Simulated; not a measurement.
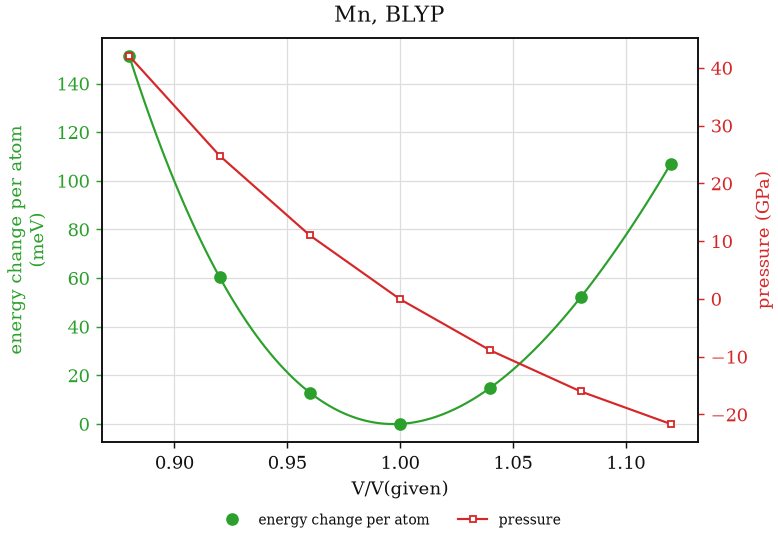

The figure shows the energy change per atom and pressure against V/V(given) for Mn, space group Im-3m (No. 229).

Cell as given: a = 2.442 Å, b = 2.442 Å, c = 2.442 Å, α = 109.47°, β = 109.47°, γ = 109.47°; 1 atom.

Computed with an electronic-structure code: plane-wave DFT, scalar-relativistic PAW made under PBE with cores redone for the functional, no dispersion; the given relaxed cell is scaled uniformly, energy at zero smearing counts from the unscaled cell, pressure at the given Fermi-Dirac smearing is positive in compression. Level: BLYP, no spin polarisation.

wave cutoff 420 eV; smearing width 0.1 eV; k mesh 18×18×18.

V(given) is 11.21 Å³/atom.

Give the values behind the plot as a table.

```csv
V/V(given),energy change per atom (meV),pressure (GPa)
0.88,151,42.04
0.92,60,24.81
0.96,13,11.01
1.00,0,-0.05
1.04,15,-8.91
1.08,52,-16.01
1.12,107,-21.66
```

Caveats: held non-magnetic: a magnetic state may lie lower.

Time and hardware: 7 timed runs behind this (BLYP equation of state) took 1.1 to 1.5 s of wall time each (median 1.2 s), on 2 threads of Arm Neoverse V1. The hosts were shared, so the times are rough. The program was a development build.
